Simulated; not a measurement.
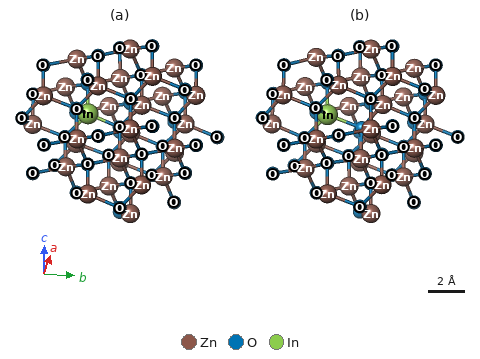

The structure of a defect cell of composition Zn$_{47}$O$_{48}$In before (left) and after (right) a relaxation, at one scale.

Style: ball-and-stick. Shown: the atoms within 5.8 Å of the atom that moves most (axes of the cell of the calculation), from a free direction.

Method: DFT, PBEsol, PAW, plane waves. Set-up: plane-wave cutoff 420 eV; k-point mesh 1 × 1 × 1; mesh shifted by (0.25, 0.25, 0.25); collinear spin; atoms relaxed in a fixed cell; force threshold 0.03 eV/Å; at most 80 steps.

**Describe what moved and what it gained.**

An O atom moves most: 0.13 Å along [0 3 −1]. By element the largest moves are O 0.13 Å, Zn 0.11 Å, In 0.06 Å. The lattice vectors keep their values. Some distances before and after: In–O 1.928 → 2.067 Å, In–O 1.942 → 2.081 Å, In–O 1.965 → 2.066 Å, O–Zn 1.927 → 2.008 Å. Among the angles between lasting bonds that change: Zn–O–Zn 107.4° → 113.8°, Zn–O–Zn 110.7° → 104.8°, O–Zn–O 111.8° → 106.3°. Over 3 geometry steps the energy falls by 1.193 eV per cell of the calculation. Largest force component: 2.3 eV/Å at the start, 0.0068 eV/Å at the end. The program noted that the starting moments weren't kept. The run took 6.4 s on 1 × NVIDIA GB200 with 8 threads of Arm Neoverse-V2, peak memory 2.2 GiB.
